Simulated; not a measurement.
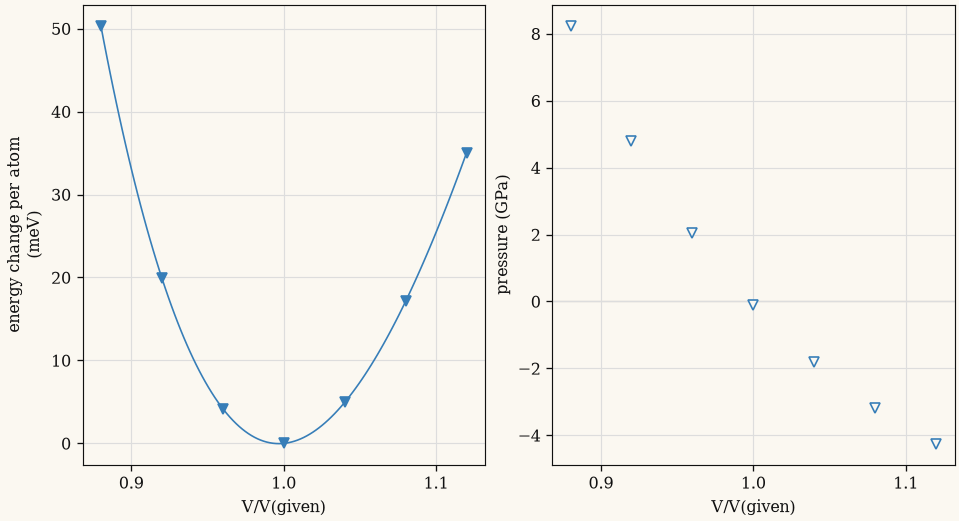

Plotted: energy change per atom and pressure against V/V(given) for Ga, space group Fm-3m (No. 225).

The given structure:
```
Ga
1.0
     0.00000    2.11707    2.11707
     2.11707    0.00000    2.11707
     2.11707    2.11707    0.00000
Ga
1
Direct
  0.00000 0.00000 0.00000
```

Computed with an electronic-structure code: plane-wave DFT, scalar-relativistic PAW made under PBE with cores redone for the functional, no dispersion; the given relaxed cell is scaled uniformly, energy at zero smearing counts from the unscaled cell, pressure at the given Fermi-Dirac smearing is positive in compression. Level: PBE, no spin polarisation.

| setting | value |
| --- | --- |
| wave cutoff | 420 eV |
| smearing width | 0.1 eV |
| k mesh | 21×21×21 |

V(given) is 18.98 Å³/atom.

How stiff is the solid, and where is its volume at rest?

A third-order Birch–Murnaghan fit gives V0 = 18.92 Å³/atom, B0 = 48.8 GPa and B′ = 4.8.

What does the pressure do across the range?

It falls from 8.24 GPa at V/V(given) 0.88 to −4.25 GPa at 1.12, and changes sign near 1.00.

Timing: 7 timed runs behind this (PBE equation of state) needed 4.7 to 6.7 s of wall time each (median 5.8 s), on one thread (processor not recorded). The program was a development build.
